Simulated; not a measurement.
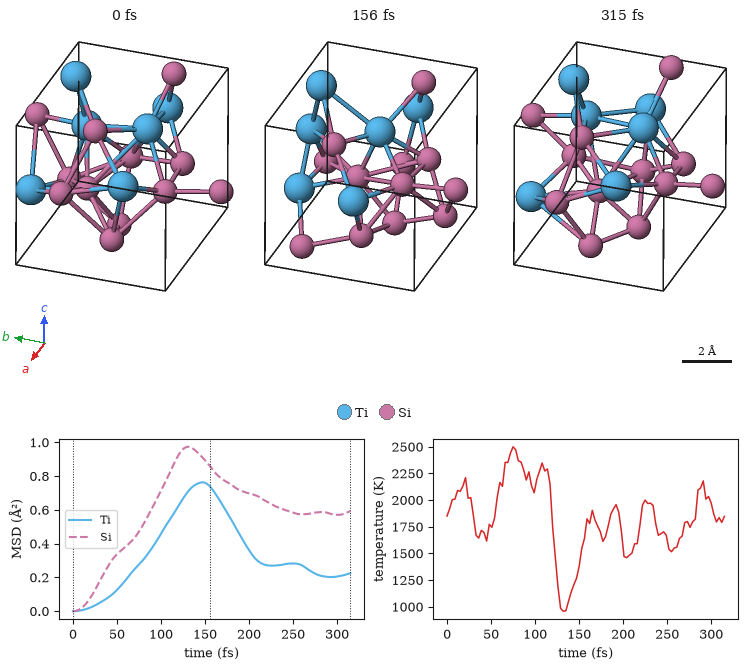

First-principles dynamics of an amorphous cell of composition TiSi2 (18 atoms in the cell), 315 fs long. It starts from the last geometry of an earlier run, with fresh velocities. Frames and the history of the run. The picture is a ball-and-stick view of the simulation cell, seen from a free direction. Atoms that leave the cell re-enter on the other side. Bonds to atoms that aren't drawn are left out.

Theory: DFT PBE, scalar-relativistic, plane waves, PAW. Set-up: plane-wave cutoff 420 eV; k-point mesh 1 × 1 × 1; Fermi-Dirac smearing 0.169 eV; volume 1.12 times that of the reference cell; set temperature 1960 K; time step 3 fs.

Input file:
```yaml
crystal:
  lattice:
    - [6.663251, 0.246085, -0.094535]
    - [0.246085, 6.448499, -0.008168]
    - [-0.094535, -0.008168, 6.743254]
  atoms:
    - { symbol: Ti, position: [0.4377578306, 0.2156375423, 0.9356528849] }
    - { symbol: Ti, position: [0.4547398969, 0.7495341924, 0.7193489922] }
    - { symbol: Ti, position: [0.2333188523, 0.435290739, 0.6199146212] }
    - { symbol: Ti, position: [0.7624462487, 0.9941209351, 0.3953685149] }
    - { symbol: Ti, position: [0.0563530282, 0.9899751206, 0.7865919805] }
    - { symbol: Ti, position: [0.1543309782, 0.6311344131, 0.121633153] }
    - { symbol: Si, position: [0.4300407449, 0.9302959665, 0.1816513925] }
    - { symbol: Si, position: [0.6196948987, 0.676013486, 0.3802672319] }
    - { symbol: Si, position: [0.1392756714, 0.8234300378, 0.475392498] }
    - { symbol: Si, position: [0.8935528165, 0.6815668556, 0.610125556] }
    - { symbol: Si, position: [0.0691658475, 0.009949576, 0.1491263256] }
    - { symbol: Si, position: [0.3045816315, 0.2867646934, 0.2413758291] }
    - { symbol: Si, position: [0.4469016389, 0.1121124853, 0.5600001936] }
    - { symbol: Si, position: [0.7107411262, 0.9753410652, 0.9076369145] }
    - { symbol: Si, position: [0.6008136847, 0.5191771884, 0.0297501453] }
    - { symbol: Si, position: [0.6822478551, 0.3591122256, 0.7075505383] }
    - { symbol: Si, position: [0.0269530041, 0.3454788492, 0.9078052095] }
    - { symbol: Si, position: [0.8970409362, 0.3471152588, 0.3469389061] }
  symmetry: { detect: false }
basis:
  ecutwfc: 420
  xc_grid: 1
kpoints:
  mp_grid: { grid: [1, 1, 1], shift: [0.25, 0.25, 0.25] }
hamiltonian:
  xc: pbe
scf:
  occupations: { method: fermi_dirac, width: 0.1689 }
  lower_state_search: "off"
  convergence: { dr2_threshold: 1.0e-05 }
output:
  forces: true
  stress: true
md:
  timestep: 3.0
  n_steps: 105
  ensemble: nvt_langevin
  friction: 0.005
  temperature: 1960.0
  initial_velocities: maxwell_boltzmann
  seed: 51416
```

Run as
```bash
dft run input.yaml --threads 2 --pin off --max-ram 5120MiB --backend cpu --events-out ev --progress --plain --runs-dir out
```

Q: What do the frames and curves show?

A: The mean temperature in the second half is 1780 K (standard deviation 174 K). The potential energy still changes at the end, so equilibrium isn't shown. The potential energy in the second half lies on average 78.7 meV per atom below the first frame. The mean pressure there is 4.5 GPa. Root-mean-square distances from the starting positions over the second half, with the common drift of all atoms taken out: Si 0.80 Å, Ti 0.58 Å. Against the typical shortest distance between atoms in the first frame, about 2.4 Å these are large excursions, but over 315 fs one can't yet tell strong vibration from the start of diffusion. Bond changes: 12 Si–Si bonds break between 66 fs and 270 fs; 10 Si–Si bonds form between 102 fs and 306 fs.

Limits of the set-up: the periodic images lie only 6.5 Å apart, so the values are limited by the cell's size.

Cost: 6.4 min on 2 threads of AMD EPYC (Zen 3), on a shared host, peak memory 0.47 GiB.
